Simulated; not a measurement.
**ZrC/CaO/ZrC under bias**

Wanted: I(V) for ZrC/CaO/ZrC. Both electrodes are ZrC rock salt(001); the barrier is CaO rock salt(001) (non-polar). In the first transport cell, after relaxation, the nearest pair of electrode and barrier is Zr–O at 2.44 Å, along the normal, at the lower face and Zr–O at 2.44 Å, along the normal, at the upper one. All share a net of side 3.33 Å, which strains the lower electrode by +0.0 % and the barrier by -2.5 %, against typed lattice constants near PBE's. The first steps treat the bulk electrodes alone.

Method: PBE DFT, plane waves, PAW files, in the first sound run; inputs show where later runs differ.

## Step 1: Set-up

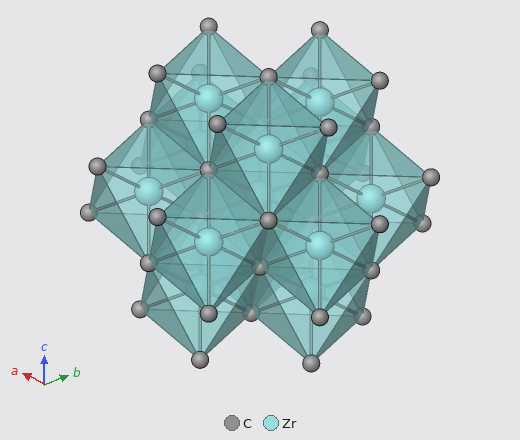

Start, viewed from a free direction; carbon grey, zirconium light teal. This picture shows the conventional cell, with its axes. Some periodic images of atoms are drawn too.

## Step 2: Layer spacing of the electrode

The electrode is held to the junction's net and relaxed along the normal; its spacing is used for the ideal lead layers.

input.yaml reads:

```yaml
crystal:
  lattice:
    - [3.33, 0.0, 0.0]
    - [0.0, 3.33, 0.0]
    - [0.0, 0.0, 4.7104681861]
  atoms:
    - { symbol: C, position: [0.0, 0.0, 0.0] }
    - { symbol: Zr, position: [0.5, 0.5, 0.0] }
    - { symbol: C, position: [0.5, 0.5, 0.5] }
    - { symbol: Zr, position: [0.0, 0.0, 0.5] }
kpoints:
  mp_grid: { grid: [10, 10, 7] }
scf:
  occupations: { method: fermi_dirac, width: 0.1 }
  max_iter: 150
hamiltonian:
  xc: pbe
relax:
  f_tol: 0.01
  max_steps: 40
  cell: { fix: [a, b, angles] }
```

Run with:

```bash
dft run input.yaml --threads 4 --pin off --max-ram 16384MiB --backend cpu --events-out ev --progress --plain --runs-dir out
```

Numbers of over 12 decimals in the logs are rounded to 6 here.

Log:

```text
Engine: dft, aarch64-unknown-linux-gnu
Pseudopotentials: kind: paw
Pseudopotential: C, paw, valence charge 4, recommended cutoff 420 eV (normal), C.paw
Pseudopotential: Zr, paw, valence charge 12, recommended cutoff 420 eV (normal), Zr.paw
Functional definition: PBE
  parameter kappa = 0.804
  parameter beta = 0.066725
  exchange = pbe_x(kappa = kappa, mu = beta*pi^2/3)
  correlation = pbe_c(beta = beta)
Crystal: 4 atoms, lattice volume = 52.234 Å³
Basis set: ecut = 420 eV, 1023 PW (Γ), exchange–correlation on 48×48×64 points (8 copies of the dense FFT grid, shifted against one another)
Bands: 20, of which v1, the nominal top of the filled ones, is band 16 counted from 1 (15 counted from 0)
Symmetry: 32 space group operations
Space group: I4/mmm (ITA 139), of the structure as read, at distance tolerance 3.7e-5 Å
k-points: 84 of 700
Non-local potential: C, projectors of the file, l = 0: 2, l = 1: 2, l = 2: 1
Non-local potential: Zr, projectors of the file, l = 0: 3, l = 1: 2, l = 2: 2, l = 3: 2
PAW form: soft (Blöchl's): semilocal exchange-correlation on the pseudo side does not see the compensation charge
PAW one-centre angular grid: C, 110 points (default); XC on 64 Gauss nodes
PAW one-centre angular grid: Zr, 590 points (default); XC on 64 Gauss nodes
Initial density: superposition of atomic densities (neutral atoms: chi_scale 0, normalization atom), corrected by the library's trained network
Initial wavefunctions: pseudopotential atomic-orbital guess
Functional: x = pbe(κ = 0.804, μ = 0.219515), c = pbe(β = 0.066725)
SCF iter   1: F=—  HF=-8873.003379 eV  |F-HF|=—  |Δ(HF+E_count)|=         —  Δρ=1.43e-3  dr2=1.02e-3  ethr=1.77e-3  ⟨swp⟩=4.4  Hψ=6618  notcnv=0
preconditioner: auto → Kerker (q_TF=auto, 2.514 Å⁻¹)  [metal: Δε(μ)=0.077 eV  Ē_g=16.601 eV  σ=0.100 eV  W_gap=0.19  n_scr=14 (ndim 8)  ℏωp=27.2 eV  f_vac=0.000  D(μ)=0.54/eV (n_scr^D=2)]
SCF iter   2: F=—  HF=-8873.002311 eV  |F-HF|=—  |Δ(HF+E_count)|=   1.07e-3  Δρ=5.61e-4  dr2=4.50e-5  ethr=3.20e-6  ⟨swp⟩=2.0  Hψ=3610  notcnv=0
SCF iter   3: F=—  HF=-8873.002384 eV  |F-HF|=—  |Δ(HF+E_count)|=   7.31e-5  Δρ=2.94e-4  dr2=1.31e-5  ethr=1.41e-7  ⟨swp⟩=1.1  Hψ=1690  notcnv=0
SCF iter   4: F=—  HF=-8873.002398 eV  |F-HF|=—  |Δ(HF+E_count)|=   1.42e-5  Δρ=2.04e-5  dr2=1.25e-7  ethr=4.10e-8  ⟨swp⟩=2.1  Hψ=2409  notcnv=0
iter 5 did not close the SCF: its close was put off for the readings that it lacked (scf_convergence_deferred on its scf_iter line)
SCF iter   5: F=-8873.002398 eV  HF=-8873.002398 eV  |F-HF|=1.68e-9  |Δ(HF+E_count)|=   9.14e-8  Δρ=4.60e-6  dr2=8.50e-9  ethr=3.90e-10  ⟨swp⟩=2.7  Hψ=2836  notcnv=0
SCF iter   6: F=-8873.002398 eV  HF=-8873.002398 eV  |F-HF|=8.73e-11  |Δ(HF+E_count)|=  7.68e-10  Δρ=1.36e-6  dr2=4.59e-10  ethr=2.66e-11  ⟨swp⟩=2.0  Hψ=4983  notcnv=0
SCF 1 converged in 6 iterations: F = -8873.002398 eV  dr2 = 4.59e-10
  greatest PAW one-centre occupation: 0.996 electrons in one spin orbital (limit 2), on the Zr atom at site 3 (counted from 0), in its partial waves of l = 0
relax step   1: F+E_penalty+E_count = -8873.00239839 eV  Δ(F+E_penalty+E_count) = +0.000e0 eV  max|allowed force component| = 8.117e-30 eV/Å  Δτ_max = 0.0000 Å  P = -0.136 GPa  Ω = 52.234 Å³  fix = [a, b, alpha, beta, gamma]  reactions: a -0.037, b -0.037 GPa  (6 SCF iters, dr2 threshold 1.00e-7 eV, accepted)
Crystal: 4 atoms, lattice volume = 52.183 Å³
Initial density: handed on by an earlier stage of this run
Initial wavefunctions: those handed on with the density
iter 1 solved again at ethr=8.58e-8 eV; its pass at ethr=3.10e-3 eV (dr2=2.75e-5 eV) is discarded
SCF iter   1: F=—  HF=-8873.002481 eV  |F-HF|=—  |Δ(HF+E_count)|=         —  Δρ=2.20e-4  dr2=2.82e-5  ethr=8.58e-8  ⟨swp⟩=2.0  Hψ=9617  notcnv=0
preconditioner: auto → Kerker (q_TF=auto, 2.515 Å⁻¹)  [metal: Δε(μ)=0.080 eV  Ē_g=16.603 eV  σ=0.100 eV  W_gap=0.20  n_scr=14 (ndim 8)  ℏωp=27.2 eV  f_vac=0.000  D(μ)=0.54/eV (n_scr^D=2)]
SCF iter   2: F=—  HF=-8873.002498 eV  |F-HF|=—  |Δ(HF+E_count)|=   1.71e-5  Δρ=9.98e-5  dr2=5.42e-6  ethr=8.58e-8  ⟨swp⟩=2.0  Hψ=2287  notcnv=0
SCF iter   3: F=—  HF=-8873.002496 eV  |F-HF|=—  |Δ(HF+E_count)|=   1.82e-6  Δρ=3.50e-5  dr2=7.70e-7  ethr=1.69e-8  ⟨swp⟩=2.0  Hψ=2312  notcnv=0
SCF iter   4: F=-8873.002496 eV  HF=-8873.002496 eV  |F-HF|=2.14e-9  |Δ(HF+E_count)|=   2.57e-7  Δρ=7.21e-6  dr2=1.45e-8  ethr=8.63e-10  ⟨swp⟩=4.0  Hψ=5388  notcnv=0
SCF 2 converged in 4 iterations: F = -8873.002496 eV  dr2 = 1.45e-8
relax step   2: F+E_penalty+E_count = -8873.00249565 eV  Δ(F+E_penalty+E_count) = -9.726e-5 eV  max|allowed force component| = 3.846e-30 eV/Å  Δτ_max = 0.0000 Å  P = +0.083 GPa  Ω = 52.183 Å³  energy of the carried Pulay correction = +6.354e-5 eV  fix = [a, b, alpha, beta, gamma]  reactions: a +0.064, b +0.064 GPa  (4 SCF iters, dr2 threshold 2.76e-7 eV, accepted)
Crystal: 4 atoms, lattice volume = 52.196 Å³
iter 1 solved again at ethr=6.07e-9 eV; its pass at ethr=3.10e-3 eV (dr2=1.94e-6 eV) is discarded
SCF iter   1: F=—  HF=-8873.002460 eV  |F-HF|=—  |Δ(HF+E_count)|=         —  Δρ=6.12e-5  dr2=1.99e-6  ethr=6.07e-9  ⟨swp⟩=2.0  Hψ=9619  notcnv=0
preconditioner: auto → Kerker (q_TF=auto, 2.515 Å⁻¹)  [metal: Δε(μ)=0.080 eV  Ē_g=16.602 eV  σ=0.100 eV  W_gap=0.20  n_scr=14 (ndim 8)  ℏωp=27.2 eV  f_vac=0.000  D(μ)=0.55/eV (n_scr^D=2)]
SCF iter   2: F=—  HF=-8873.002484 eV  |F-HF|=—  |Δ(HF+E_count)|=   2.36e-5  Δρ=2.65e-5  dr2=3.34e-7  ethr=6.07e-9  ⟨swp⟩=2.0  Hψ=2345  notcnv=0
SCF iter   3: F=—  HF=-8873.002484 eV  |F-HF|=—  |Δ(HF+E_count)|=   1.15e-7  Δρ=8.88e-6  dr2=4.59e-8  ethr=1.04e-9  ⟨swp⟩=2.0  Hψ=2314  notcnv=0
SCF iter   4: F=-8873.002484 eV  HF=-8873.002484 eV  |F-HF|=9.82e-11  |Δ(HF+E_count)|=   1.74e-8  Δρ=1.72e-6  dr2=8.38e-10  ethr=1.15e-10  ⟨swp⟩=4.0  Hψ=5311  notcnv=0
SCF 3 converged in 4 iterations: F = -8873.002484 eV  dr2 = 8.38e-10
relax step   3: F+E_penalty+E_count = -8873.00248383 eV  Δ(F+E_penalty+E_count) = +1.182e-5 eV  max|allowed force component| = 2.465e-30 eV/Å  Δτ_max = 0.0000 Å  P = +0.025 GPa  Ω = 52.196 Å³  energy of the carried Pulay correction = +4.654e-5 eV  fix = [a, b, alpha, beta, gamma]  reactions: a +0.037, b +0.037 GPa  (4 SCF iters, dr2 threshold 3.68e-8 eV, accepted)
Initial wavefunctions: pseudopotential atomic-orbital guess (no wavefunctions were taken with the density)
iter 1 solved again at ethr=8.31e-8 eV; its pass at ethr=3.10e-3 eV (dr2=2.66e-5 eV) is discarded
SCF iter   1: F=—  HF=-8873.002410 eV  |F-HF|=—  |Δ(HF+E_count)|=         —  Δρ=4.94e-6  dr2=3.60e-9  ethr=8.31e-8  ⟨swp⟩=3.1  Hψ=11451  notcnv=0
eigensolver tolerance schedule: the retry pair's looser diagonalisation over-reported the residual by 7374.73 of it (diagonalisation noise at 0.25 of the residual, at the tolerance the schedule requests for it); recorded, not acted on — ethr = c·dr2/N_el stays at c = 1.0e-1
SCF iter   2: F=—  HF=-8873.002434 eV  |F-HF|=—  |Δ(HF+E_count)|=   2.40e-5  Δρ=2.85e-6  dr2=8.23e-10  ethr=1.13e-11  ⟨swp⟩=3.0  Hψ=4148  notcnv=0
SCF iter   3: F=—  HF=-8873.002434 eV  |F-HF|=—  |Δ(HF+E_count)|=   1.24e-9  Δρ=1.52e-6  dr2=2.66e-10  ethr=2.57e-12  ⟨swp⟩=1.0  Hψ=1680  notcnv=0
SCF iter   4: F=-8873.002434 eV  HF=-8873.002434 eV  |F-HF|=1.82e-12  |Δ(HF+E_count)|=  4.66e-10  Δρ=1.35e-7  dr2=4.58e-12  ethr=1.00e-12  ⟨swp⟩=3.0  Hψ=6504  notcnv=0
SCF 4 converged in 4 iterations: F = -8873.002434 eV  dr2 = 4.58e-12
relax step   4: F+E_penalty+E_count = -8873.00243416 eV  Δ(F+E_penalty+E_count) = +4.966e-5 eV  max|allowed force component| = 1.553e-30 eV/Å  Δτ_max = 0.0000 Å  P = +0.023 GPa  Ω = 52.196 Å³  fix = [a, b, alpha, beta, gamma]  reactions: a +0.036, b +0.036 GPa  stress off target by 3.03e-3 GPa on what of the cell is left free  SCF on the basis re-selected at this cell (its energy is not comparable with the rows above)  (4 SCF iters)
basis re-selected at this cell: Δ(F+E_penalty+E_count) = +4.966e-5 eV, ΔP = -0.001 GPa vs the last step (what re-selecting the basis moved, of the pressure what is left beyond the Pulay correction that the steps carried, after the strain that the cell walked since its last selection, with what the two solves' SCF thresholds leave and, on support functions, any second-order correction that the steps lacked; it is no m [...]
SCF converged after 4 iterations
Free energy (F): -8873.002434 eV
Harris-Foulkes:  -8873.002434 eV  (|F-HF|=1.82e-12)
Internal energy: -8872.983460 eV  (E = F + TS)
E sigma→0 (E₀):  -8872.992947 eV
Entropy (-TS):   -0.018974 eV (-4.744 meV/atom)
Fermi energy:    14.793448 eV
--- Per-component energies (eV) ---
  E_band       = -100.432713
  E_kinetic    = 844.424991
  E_local      = -1194.865464  (includes V_loc(G=0)·N_el)
  E_nonlocal   = 208.771565
  E_hartree    = 358.666312
  E_xc         = -422.672934
  E_vxc        = -505.294873  (∫ρ·V_xc dr)
  E_paw        = -6103.974838  (= ΣΔE_a)
  E_vpaw       = -170.801626  (= ΣTr[D̂ρ^β])
  E_aug_tail   = 0.000068  (compensation charges beyond the density's cutoff)
  E_ewald      = -2563.333161
  E_smearing   = -0.018974  (= −TS)
  E_closure    = 0.000000  (closes the sum)
  Σ components = -8873.002434   (vs F -8873.002434, Δ=0.00e0)
--- Forces (eV/Å), atoms counted from 1 ---
  atom   1  C      0.00000000     0.00000000     0.00000000
  atom   2  Zr    -0.00000000     0.00000000     0.00000000
  atom   3  C      0.00000000     0.00000000     0.00000000
  atom   4  Zr     0.00000000    -0.00000000     0.00000000
  max |Σ_I F_I| component: 7.40e-31 eV/Å
--- Stress (GPa, compression-positive) ---
        0.036370       0.000000       0.000000
       -0.000000       0.036370       0.000000
        0.000000       0.000000      -0.003034
  P = ⅓ Tr σ = 0.0232 GPa (0.232 kbar)
--- Relaxed structure (3 steps of the walk, 3 accepted, 1 SCFs on fresh bases) ---
  F+E_penalty+E_count = -8873.00243416 eV   max|allowed force component| = 1.553e-30 eV/Å   (the final SCF, on the basis selected at the relaxed cell)
  cell:  # Å, volume = 52.1965 Å³
    - [3.33, 0, 0.0]
    - [0, 3.33, 0.0]
    - [0.0, 0.0, 4.707092]
  atoms:
    - { symbol: C, position: [0, 0, 0.0] }
    - { symbol: Zr, position: [0.5, 0.5, 0.0] }
    - { symbol: C, position: [0.5, 0.5, 0.5] }
    - { symbol: Zr, position: [0, 0, 0.5] }
```

Run time: 4.1 s. Hardware: 4 threads of Arm Neoverse V1, shared host; peak memory 0.4 GiB.

Little changed from the start: no atom moved by 0.005 Å and no cell edge by 0.1 %.

This step gave:

```yaml
free_energy: -8873.0024 eV
fermi_energy: 14.79 eV
pressure: 0.02324 GPa
```

(Continued in part 2 of 4.)

[Logs are printed without paths, hosts, clocks, repeated set-up lines and the standing remarks that a program may print on its own settings, such as how far it seeks lower states.]

[Hosts, paths, dates, database ids (printed as entryN), source tags and the programs' standing remarks are cut or masked in the printed files.]
